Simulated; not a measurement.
Al7Ru8

Input

```
crystal:
  lattice:
    - [-5.849613, -0.017928, 0.018391]
    - [-2.906879, 5.930843, 0.005663]
    - [-2.906415, -0.005432, -5.930515]
  atoms:
    - { symbol: Al, position: [0.7431453107, 0.5145252276, 0.9993185532] }
    - { symbol: Al, position: [0.0014109207, 0.4994771944, 0.4987216712] }
    - { symbol: Al, position: [0.5013638714, 0.9995406937, 0.9987852933] }
    - { symbol: Al, position: [0.7431452572, 5.10617e-05, 0.513752065] }
    - { symbol: Al, position: [0.2596432725, 0.4845175673, 0.9981618517] }
    - { symbol: Al, position: [0.501441913, 0.4994890117, 0.4988070617] }
    - { symbol: Al, position: [0.2596999924, 0.9989727553, 0.48375363] }
    - { symbol: Ru, position: [0.5185337665, 0.2456932581, 0.2448673493] }
    - { symbol: Ru, position: [0.2373870066, 0.7533910597, 0.2448468227] }
    - { symbol: Ru, position: [0.4842252096, 0.7534169624, 0.7526609751] }
    - { symbol: Ru, position: [0.9915713055, 0.2453768427, 0.2446525286] }
    - { symbol: Ru, position: [0.2373542366, 0.2455464257, 0.7526082015] }
    - { symbol: Ru, position: [0.7654741602, 0.7534721346, 0.2448609019] }
    - { symbol: Ru, position: [0.0111936035, 0.7535907853, 0.7528563052] }
    - { symbol: Ru, position: [0.765411852, 0.245631161, 0.7527400624] }
basis:
  ecutwfc: 500
kpoints:
  mp_grid: { grid: [7, 6, 6] }
hamiltonian:
  xc: r2scan
scf:
  occupations: { method: gaussian, width: 0.1 }
  n_extra_bands: 8
output:
  forces: true
  stress: true
  eigenvalues: true
  populations: true
  dos:
    method: { smearing: { sigma: 0.1, scheme: gaussian } }
    projected: true
    de: 0.02
  write_density: true
  write_potential: true
  elf: true
  volumetric_format: npy
```

Command:

```sh
dft run input.yaml --threads 4 --pin off --max-ram 9216MiB --backend cpu --events-out ev --progress --plain --runs-dir out
```

Below, planes, directions and counts refer to the conventional cell (a = 10.20 Å, b = 8.40 Å, c = 5.85 Å, α = 89.99°, β = 124.50°, γ = 90.00°).

Space group C2/m (the run itself found P1); a generated structure, not necessarily the stable one; computed without spin polarisation.

Level of theory: DFT r2SCAN, scalar-relativistic, plane waves, PAW.

### What can the converged valence pseudo-density and electron localisation function tell about the bonding?

Al–Ru (2.55 Å): ρ at the midpoint is about 0.38 e/Å³; the ELF is about 0.35 at the midpoint.
Ru–Ru (2.76 Å): ρ is about 0.36 e/Å³ halfway; the ELF is about 0.35 at the midpoint.
Al–Ru (2.58 Å): the density is about 0.36 e/Å³ at the midpoint; the ELF is about 0.35 at the midpoint.
Al–Al (2.92 Å): ρ is about 0.22 e/Å³ halfway; the ELF is about 0.45 at the midpoint.

### Does the calculation give a band gap?

It is gapless in this calculation (a metal or semimetal).

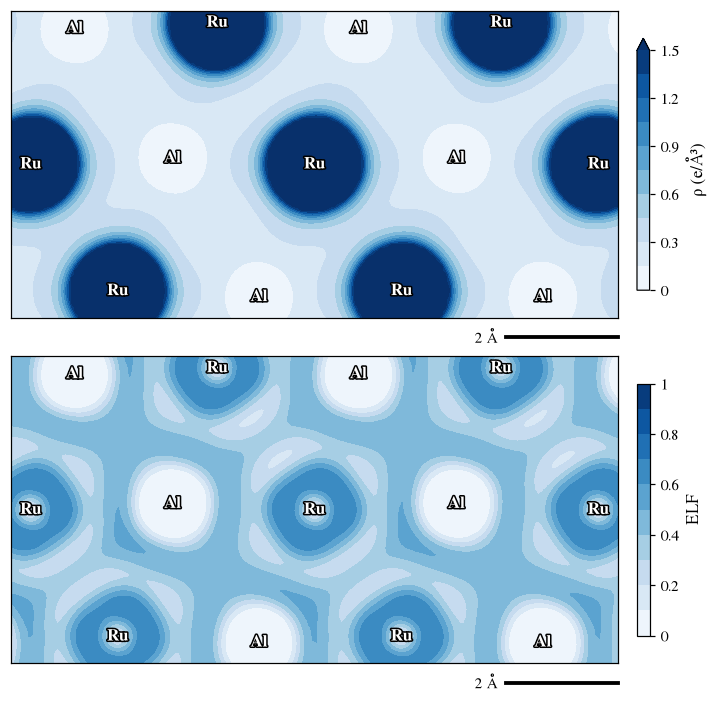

Computed valence pseudo-density and electron localisation function on the (010) plane of the conventional cell, in this order. 

Core electrons are frozen (PAW), and the valence fields are smoothed inside the atomic spheres.

Cost: the r2SCAN single point behind this (15 atoms in its input) took 3 min of wall time on 4 threads of Intel Xeon Platinum 8259CL (Skylake/Cascade Lake), with a peak memory of 2.4 GiB. The host was shared, and the program was a development build.
